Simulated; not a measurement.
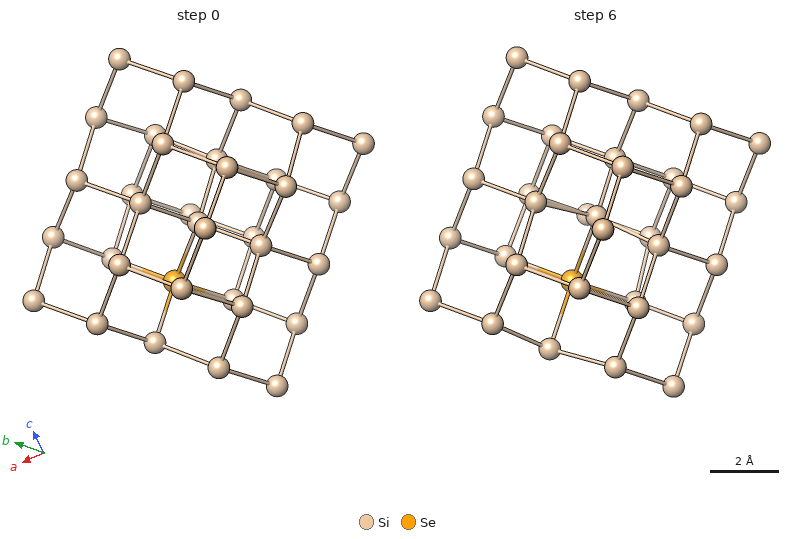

The structure of a defect cell of composition Si127Se before (left) and after (right) a relaxation, at one scale.

The picture is a ball-and-stick view of the atoms within 5.8 Å of the atom that moves most (axes of the cell of the calculation (origin shifted)), seen from a free direction.

Computed with DFT, PBEsol, PAW, plane waves. (plane-wave cutoff 420 eV; k-point mesh 1 × 1 × 1; mesh shifted by (0.25, 0.25, 0.25); collinear spin; atoms relaxed in a fixed cell; force threshold 0.03 eV/Å; at most 80 steps)

> Summarise the run.

The atom that moves furthest is a Si atom (0.24 Å roughly along [−3 1 1]). By element the largest moves are Si 0.24 Å, Se 0.04 Å. The cell stays as it was. Near-neighbour distances that change, for instance: Se–Si 2.331 → 2.550 Å, Se–Si 2.318 → 2.507 Å, Si–Si 2.431 → 2.350 Å, Si–Si 2.395 → 2.332 Å. Bond angles that change, for instance: Si–Si–Si 111.2° → 104.1°, Si–Si–Se 110.4° → 103.7°, Si–Si–Si 109.7° → 104.1°. Over 6 geometry steps the energy falls by 1.794 eV per cell of the calculation. Largest force component: 1.5 eV/Å at the start, 0.0051 eV/Å at the end. The program noted that the starting moments weren't kept. Cost: 11 s on 1 × NVIDIA GB200 with 8 threads of Arm Neoverse-V2, peak memory 2.6 GiB.
